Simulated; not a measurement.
# Thickness series of a HfN/AlN/HfN junction, part 2 of 6

Wanted: T(E), the conductance and its decay constant for HfN/AlN/HfN. Both electrodes are HfN rock salt(111); the barrier is AlN wurtzite(0001) (whole bilayers). In the first transport cell, after relaxation, the nearest pair of electrode and barrier is Hf–N at 2.46 Å, at a slant, at the lower face and Hf–Al at 3.02 Å, at a slant, at the upper one. All share a net of side 3.203 Å, which strains the lower electrode by +0.0 % and the barrier by +2.3 %, against typed lattice constants near PBE's. The first steps treat the bulk electrodes alone.

PBE DFT, plane waves, PAW files (the session's first sound run).

So far: The structure; Layer spacing of the electrode.

## 3. Relaxation

System of this step: HfN/AlN/HfN. The cell holds 16 atoms: 8 N, 4 Hf and 4 Al. Its edges and angles: a = 3.203 Å, b = 3.203 Å, c = 35.908 Å, α = 90.0°, β = 90.0°, γ = 120.0°. Vacuum lies along c.

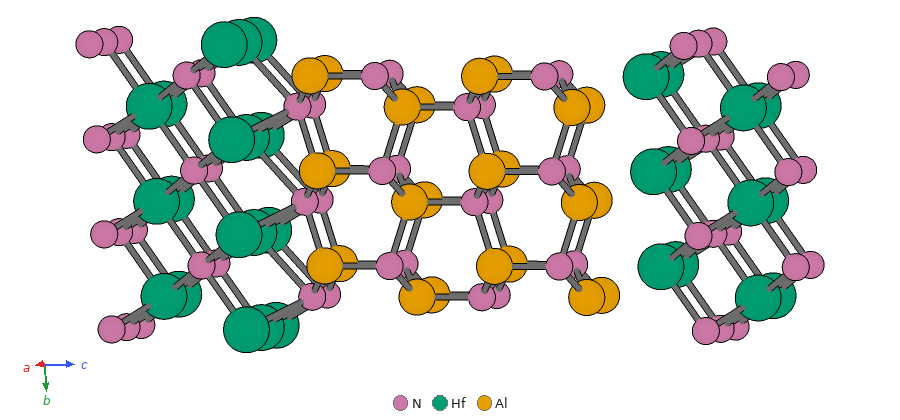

The cell of this step (nitrogen pink, hafnium teal, aluminium orange). Bonds to atoms that aren't drawn are left out. 2×3×1 cells are drawn. Some periodic images of atoms are drawn too.

Tunnelling depends exponentially on distance, so the interfaces are relaxed first. A short slab in vacuum serves: only the barrier and the layers next to it are taken over, and later cells can add or drop layers in the barrier's middle. The dipole correction removes the field that unlike faces would set up across the vacuum.

Contents of input.yaml:

```yaml
crystal:
  lattice:
    - [3.203, 0.0, 0.0]
    - [-1.6015, 2.7738793683, 0.0]
    - [0.0, 0.0, 35.9083860531]
  atoms:
    - { symbol: "N", position: [0.0, 0.0, 0.2227891832] }
    - { symbol: Hf, position: [0.33333333, 0.66666667, 0.2592083561] }
    - { symbol: "N", position: [0.66666667, 0.33333333, 0.295627529] }
    - { symbol: Hf, position: [0.0, 0.0, 0.3320467019] }
    - { symbol: "N", position: [0.33333333, 0.66666667, 0.3793104083] }
    - { symbol: Al, position: [0.66666667, 0.33333333, 0.3955375148] }
    - { symbol: "N", position: [0.66666667, 0.33333333, 0.4480693339] }
    - { symbol: Al, position: [0.33333333, 0.66666667, 0.4642964404] }
    - { symbol: "N", position: [0.33333333, 0.66666667, 0.5168282595] }
    - { symbol: Al, position: [0.66666667, 0.33333333, 0.5330553659] }
    - { symbol: "N", position: [0.66666667, 0.33333333, 0.5855871851] }
    - { symbol: Al, position: [0.33333333, 0.66666667, 0.6018142915] }
    - { symbol: Hf, position: [0.66666667, 0.33333333, 0.6679532981] }
    - { symbol: "N", position: [0.0, 0.0, 0.704372471] }
    - { symbol: Hf, position: [0.33333333, 0.66666667, 0.7407916439] }
    - { symbol: "N", position: [0.66666667, 0.33333333, 0.7772108168] }
kpoints:
  mp_grid: { grid: [8, 8, 1] }
scf:
  occupations: { method: fermi_dirac, width: 0.1 }
  max_iter: 150
hamiltonian:
  xc: pbe
efield:
  axis: 3
  dipole_correction: true
relax:
  f_tol: 0.04
  max_steps: 60
output:
  forces: true
```

Run with:

```bash
$ dft run input.yaml --threads 4 --pin off --max-ram 12288MiB --backend cpu --events-out ev --progress --plain --runs-dir out
```

Numbers of over 12 decimals in the logs are rounded to 6 here.

The log of the run:

```text
[...]
Crystal: 16 atoms, lattice volume = 319.037 Å³
Basis set: ecut = 420 eV, 6337 PW (Γ), exchange–correlation on 48×48×486 points (8 copies of the dense FFT grid, shifted against one another)
Bands: 94, of which v1, the nominal top of the filled ones, is band 78 counted from 1 (77 counted from 0)
Symmetry: 6 space group operations
[...]
k-points: 10 of 64 (time reversal used)
[...]
SCF iter   1: F=—  HF=-68124.256263 eV  |F-HF|=—  |Δ(HF+E_count)|=         —  Δρ=2.11e-2  dr2=8.69e1  ethr=1.77e-3  p=0.070 e·Å  D=3.95e-2 V/Å  ΔV_dip=-1.42 eV  dr2_dipole=8.58e1  V_vac-E_F(+/−)=7.06/8.48 eV  ⟨swp⟩=7.6  Hψ=4256  notcnv=0  defer=16
efield: sawtooth ramp at fractional position 0.9500 (placed from the atoms, in the widest stretch of the axis that holds none; the zero of the levels goes with the place), width 0.1000; the density the first Hamiltonian is built on has a dipole p = 0.070 e·Å; the dipole correction subtracts the counter field D = 3.95e-2 V/Å, which shifts the + side's vacuum level by -1.42 eV against the − side's; the planar-averaged density in the ramp window peaks in size at 1.8e-4 e/Å³
[...]
SCF iter   2: F=—  HF=-68141.398995 eV  |F-HF|=—  |Δ(HF+E_count)|=    1.71e1  Δρ=1.17e-1  dr2=1.50e3  ethr=1.77e-3  p=-0.338 e·Å  D=-1.92e-1 V/Å  ΔV_dip=6.89 eV  dr2_dipole=1.33e3  V_vac-E_F(+/−)=13.18/6.29 eV  ⟨swp⟩=5.0  Hψ=2150  notcnv=0  defer=35  recentre
[...]
SCF iter  12: F=-68123.113642 eV  HF=-68123.113673 eV  |F-HF|=3.02e-5  |Δ(HF+E_count)|=   1.12e-5  Δρ=4.09e-5  dr2=2.71e-5  ethr=2.56e-8  p=0.007 e·Å  D=4.23e-3 V/Å  ΔV_dip=-0.15 eV  dr2_dipole=6.04e-6  V_vac-E_F(+/−)=8.09/8.24 eV  ⟨swp⟩=5.1  Hψ=4526  notcnv=0
SCF 1 converged in 12 iterations: F = -68123.113642 eV  dr2 = 2.71e-5
[...]
relax step   1: F+E_penalty+E_count = -68123.11364247 eV  Δ(F+E_penalty+E_count) = +0.000e0 eV  max|allowed force component| = 6.147e0 eV/Å  Δτ_max = 0.0000 Å  (12 SCF iters, dr2 threshold 4.00e-5 eV, accepted)
[...]
SCF iter   1: F=—  HF=-68126.737264 eV  |F-HF|=—  |Δ(HF+E_count)|=         —  Δρ=2.76e-2  dr2=4.49e0  ethr=2.86e-3  p=0.007 e·Å  D=4.23e-3 V/Å  ΔV_dip=-0.15 eV  dr2_dipole=1.11e-1  V_vac-E_F(+/−)=8.14/8.29 eV  ⟨swp⟩=1.0  Hψ=4230  notcnv=0  defer=24
efield: sawtooth ramp at fractional position 0.9500 (handed on by an earlier solve), width 0.1000; the density the first Hamiltonian is built on has a dipole p = 0.007 e·Å; the dipole correction subtracts the counter field D = 4.23e-3 V/Å, which shifts the + side's vacuum level by -0.15 eV against the − side's; the planar-averaged density in the ramp window peaks in size at 1.4e-7 e/Å³
[...]
SCF iter   2: F=—  HF=-68126.667585 eV  |F-HF|=—  |Δ(HF+E_count)|=   6.97e-2  Δρ=3.00e-2  dr2=5.50e0  ethr=2.86e-3  p=0.015 e·Å  D=8.61e-3 V/Å  ΔV_dip=-0.31 eV  dr2_dipole=2.44e0  V_vac-E_F(+/−)=6.40/6.71 eV  ⟨swp⟩=3.3  Hψ=1679  notcnv=0  defer=24
[...]
SCF iter   8: F=-68126.036323 eV  HF=-68126.036346 eV  |F-HF|=2.31e-5  |Δ(HF+E_count)|=   2.66e-5  Δρ=6.23e-5  dr2=3.02e-5  ethr=6.41e-8  p=0.004 e·Å  D=2.25e-3 V/Å  ΔV_dip=-0.08 eV  dr2_dipole=3.83e-6  V_vac-E_F(+/−)=7.40/7.48 eV  ⟨swp⟩=3.8  Hψ=4135  notcnv=0
SCF 2 converged in 8 iterations: F = -68126.036323 eV  dr2 = 3.02e-5
[...]
relax step   2: F+E_penalty+E_count = -68126.03632296 eV  Δ(F+E_penalty+E_count) = -2.923e0 eV  max|allowed force component| = 2.434e0 eV/Å  Δτ_max = 0.1944 Å  (8 SCF iters, dr2 threshold 1.00e-4 eV, accepted)
[...]
SCF iter   8: F=-68126.406123 eV  HF=-68126.406187 eV  |F-HF|=6.41e-5  |Δ(HF+E_count)|=   1.83e-5  Δρ=4.97e-5  dr2=5.16e-5  ethr=6.41e-8  p=-0.015 e·Å  D=-8.51e-3 V/Å  ΔV_dip=0.31 eV  dr2_dipole=1.76e-5  V_vac-E_F(+/−)=5.54/5.24 eV  ⟨swp⟩=3.8  Hψ=4074  notcnv=0
SCF 3 converged in 8 iterations: F = -68126.406123 eV  dr2 = 5.16e-5
[...]
relax step   3: F+E_penalty+E_count = -68126.40612261 eV  Δ(F+E_penalty+E_count) = -3.698e-1 eV  max|allowed force component| = 1.502e0 eV/Å  Δτ_max = 0.1573 Å  (8 SCF iters, dr2 threshold 1.00e-4 eV, accepted)
[...]
relax step   4: F+E_penalty+E_count = -68126.54091728 eV  Δ(F+E_penalty+E_count) = -1.348e-1 eV  max|allowed force component| = 2.207e-1 eV/Å  Δτ_max = 0.1629 Å  (8 SCF iters, dr2 threshold 1.00e-4 eV, accepted)
[...]
relax step   5: F+E_penalty+E_count = -68126.55351289 eV  Δ(F+E_penalty+E_count) = -1.260e-2 eV  max|allowed force component| = 1.730e-1 eV/Å  Δτ_max = 0.0499 Å  (8 SCF iters, dr2 threshold 3.04e-6 eV, accepted)
[...]
relax step   6: F+E_penalty+E_count = -68126.55593263 eV  Δ(F+E_penalty+E_count) = -2.420e-3 eV  max|allowed force component| = 1.749e-1 eV/Å  Δτ_max = 0.0324 Å  (8 SCF iters, dr2 threshold 1.87e-6 eV, accepted)
[...]
relax step   7: F+E_penalty+E_count = -68126.55884653 eV  Δ(F+E_penalty+E_count) = -2.914e-3 eV  max|allowed force component| = 3.199e-2 eV/Å  Δτ_max = 0.0169 Å  (6 SCF iters, dr2 threshold 1.88e-5 eV, accepted)
[...]
SCF iter   5: F=-68126.558855 eV  HF=-68126.558855 eV  |F-HF|=1.25e-9  |Δ(HF+E_count)|=   1.21e-8  Δρ=1.23e-6  dr2=5.65e-9  ethr=6.41e-11  p=0.000 e·Å  D=3.17e-5 V/Å  ΔV_dip=-0.00 eV  dr2_dipole=2.63e-9  V_vac-E_F(+/−)=6.22/6.22 eV  ⟨swp⟩=5.8  Hψ=3858  notcnv=0
SCF 8 converged in 5 iterations: F = -68126.558855 eV  dr2 = 5.65e-9
relax step   8: F+E_penalty+E_count = -68126.55885510 eV  Δ(F+E_penalty+E_count) = -8.574e-6 eV  max|allowed force component| = 3.192e-2 eV/Å  Δτ_max = 0.0000 Å  (5 SCF iters, accepted)
SCF converged after 5 iterations
Free energy (F): -68126.558855 eV
[...]
Internal energy: -68126.445059 eV  (E = F + TS)
E sigma→0 (E₀):  -68126.501957 eV
Entropy (-TS):   -0.113796 eV (-7.112 meV/atom)
Fermi energy:    6.651395 eV
Dipole field:    D = 0.000086 V/Å  (p = 0.000152 e·Å, saw-weighted, corrected)
Work function:   Φ+ = 6.2228 eV   Φ− = 6.2258 eV
Levels:          The Fermi level and band energies are counted from a zero that moves with the ramp; work functions are not
[...]
--- Forces (eV/Å), atoms counted from 1 ---
  atom   1  N     -0.00000000    -0.00000000    -0.00296110
  atom   2  Hf     0.00000000    -0.00000000     0.00538728
  atom   3  N     -0.00000000    -0.00000000    -0.00618292
  atom   4  Hf     0.00000000    -0.00000000     0.00363970
  atom   5  N     -0.00000000     0.00000000    -0.02065954
  atom   6  Al     0.00000000    -0.00000000     0.02630343
  atom   7  N      0.00000000    -0.00000000    -0.00093227
  atom   8  Al    -0.00000000     0.00000000    -0.00202661
  atom   9  N     -0.00000000     0.00000000     0.02153312
  atom  10  Al     0.00000000    -0.00000000    -0.03192598
  atom  11  N      0.00000000     0.00000000     0.01381025
  atom  12  Al    -0.00000000     0.00000000    -0.00658807
  atom  13  Hf    -0.00000000     0.00000000     0.00067572
  atom  14  N      0.00000000    -0.00000000    -0.00162400
  atom  15  Hf    -0.00000000     0.00000000     0.00089311
  atom  16  N      0.00000000    -0.00000000     0.00058879
  max |Σ_I F_I| component: 6.91e-5 eV/Å
--- Relaxed structure (8 steps of the walk, 8 accepted, 0 SCFs on fresh bases) ---
  F+E_penalty+E_count = -68126.55885510 eV   max|allowed force component| = 3.192e-2 eV/Å
  atoms:
    - { symbol: N, position: [-1.8070036216708224e-17, 1.6190752459683123e-17, 0.228138] }
    - { symbol: Hf, position: [0.333333, 0.666667, 0.250196] }
    - { symbol: N, position: [0.666667, 0.333333, 0.296544] }
    - { symbol: Hf, position: [-1.8070036216708205e-17, 1.619075245968314e-17, 0.330177] }
    - { symbol: N, position: [0.333333, 0.666667, 0.375557] }
    - { symbol: Al, position: [0.666667, 0.333333, 0.394723] }
    - { symbol: N, position: [0.666667, 0.333333, 0.446861] }
    - { symbol: Al, position: [0.333333, 0.666667, 0.464129] }
    - { symbol: N, position: [0.333333, 0.666667, 0.516524] }
    - { symbol: Al, position: [0.666667, 0.333333, 0.533987] }
    - { symbol: N, position: [0.666667, 0.333333, 0.586293] }
    - { symbol: Al, position: [0.333333, 0.666667, 0.604399] }
    - { symbol: Hf, position: [0.666667, 0.333333, 0.670973] }
    - { symbol: N, position: [-1.8070036216708196e-17, 1.619075245968313e-17, 0.703781] }
    - { symbol: Hf, position: [0.333333, 0.666667, 0.749940] }
    - { symbol: N, position: [0.666667, 0.333333, 0.772277] }
```

Wall time 48 s (4 threads of Arm Neoverse V2, shared host); peak memory 0.99 GiB.

Step by step:

```tsv
step	energy less that of the first step (eV)	largest force component (eV/Å)
1	0.0000	6.1466
2	-2.9227	2.4341
3	-3.2925	1.5020
4	-3.4273	0.2207
5	-3.4399	0.1730
6	-3.4423	0.1749
7	-3.4452	0.0320
8	-3.4452	0.0319
```

Forces are held to the 6 operations that the run works with; a distortion that breaks them can't arise in this run.

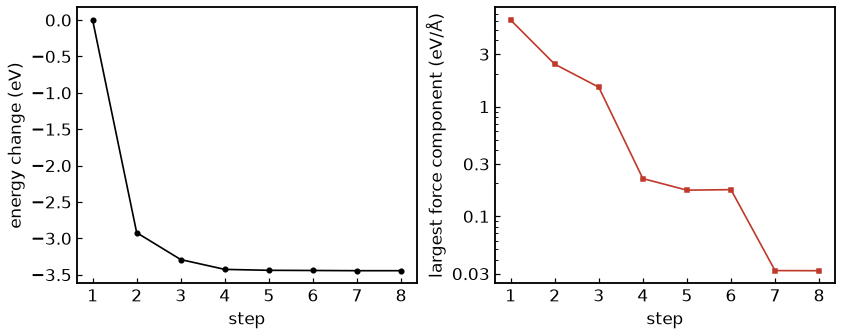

Energy and largest force along the relaxation.

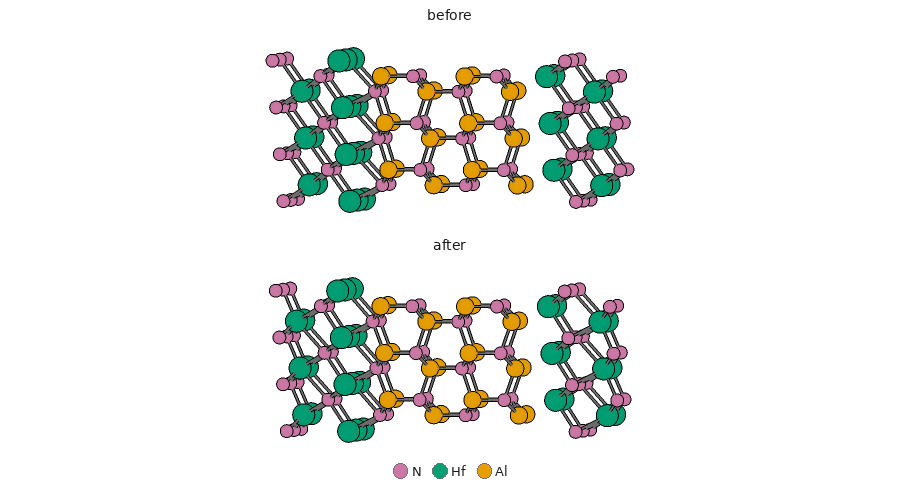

The structure before and after the relaxation, drawn at the same scale. Bonds to atoms that aren't drawn are left out.

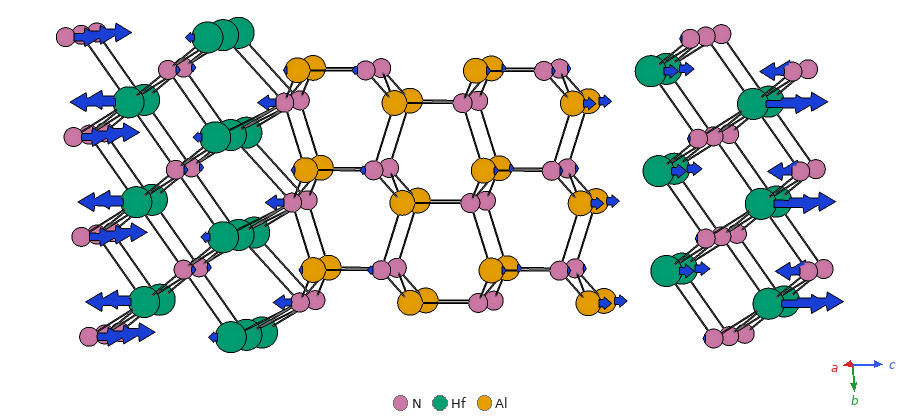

Displacements in the relaxation, exaggerated; the longest in the cell stands for 0.33 Å. Bonds to atoms that aren't drawn are left out. 2×3×1 cells are drawn. Some periodic images of atoms are drawn too.

The atoms that moved most (Å):

```tsv
atom	dx	dy	dz	length
Hf15	0.000	0.000	0.328	0.328
Hf2	0.000	0.000	-0.324	0.324
N1	0.000	0.000	0.192	0.192
N16	0.000	0.000	-0.177	0.177
N5	0.000	0.000	-0.135	0.135
Hf13	0.000	0.000	0.108	0.108
Al12	0.000	0.000	0.093	0.093
Hf4	0.000	0.000	-0.067	0.067
```

Numbers from this step:

```
free energy               : -68126.5589 eV
Fermi energy              : 6.651 eV
work function, upper face : 6.223 eV
work function, lower face : 6.226 eV
dipole moment             : 1.52e-4 e·Å
dipole field              : 8.63e-5 V/Å
```

The largest force component on a free atom ends at 0.032 eV/Å. The work functions of the outer faces are 6.23 and 6.22 eV.

[end of part 2 of 6]

[Logs are printed without paths, hosts, clocks, repeated set-up lines and the standing remarks that a program may print on its own settings, such as how far it seeks lower states.]

[Hosts, paths, dates, database ids (printed as entryN), source tags and the programs' standing remarks are cut or masked in the printed files.]
